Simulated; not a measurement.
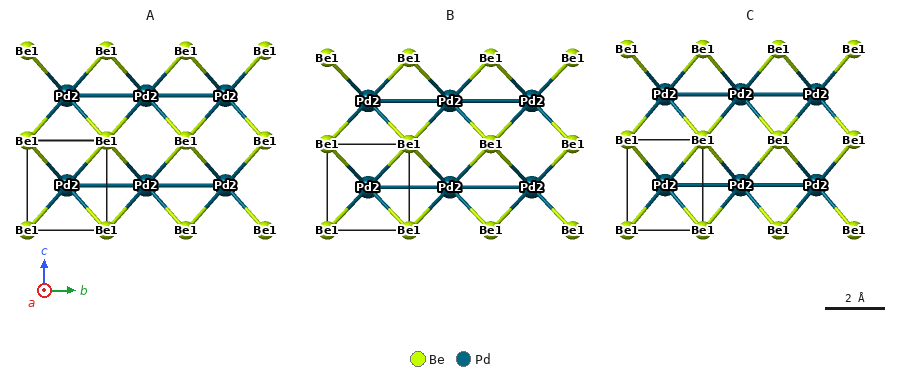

3 geometries from one relaxation of solid BePd (a generated structure, set up in P4/mmm), in shuffled order. A ball-and-stick model of the cell of the calculation, repeated 1 × 3 × 2 with one cell outlined, seen along the a axis.

Method: DFT, PAW plane waves, PBE. Settings: plane-wave cutoff 420 eV; k-point mesh 7 × 7 × 6; occupations gaussian; smearing width 0.0138 eV; no spin polarisation; cell and atoms relaxed; at most 40 steps.

Q: Put them in the order of the run, from the start to the converged end.

A: C, A, B. They are steps 0, 1, 8, at +171 meV per atom, +28.3 meV per atom relative to the last. The energy falls by 171 meV per atom in 6 accepted moves (8 points after the start). All forces vanish by symmetry, so only the cell relaxes. The pressure goes from 28.78 to 0.01 GPa. The SCF was repeated twice at an unchanged geometry on a basis and grid sized afresh for the cell, which shifted the energy by 1.1 meV per atom at most. The atoms keep their places relative to the cell (all moves are under 0.005 Å). The volume changes by +11.4 %, with a = b 2.570 → 2.780 Å (+8.2 %), c 3.082 → 2.934 Å (−4.8 %). Near-neighbour distances that change, for instance: Pd2–Pd2 2.570 → 2.780 Å, Be1–Pd2 2.383 → 2.453 Å. The space group stays P4/mmm (No. 123).

Time and hardware: the run behind this (2 atoms in its input) took 9.1 s on one thread of Arm Neoverse V1. The command was `dft run input.yaml --threads 1 --pin off --max-ram 2560MiB --backend cpu --events-out ev --progress --plain --runs-dir out`. The host was shared with other jobs. The program was a development build.
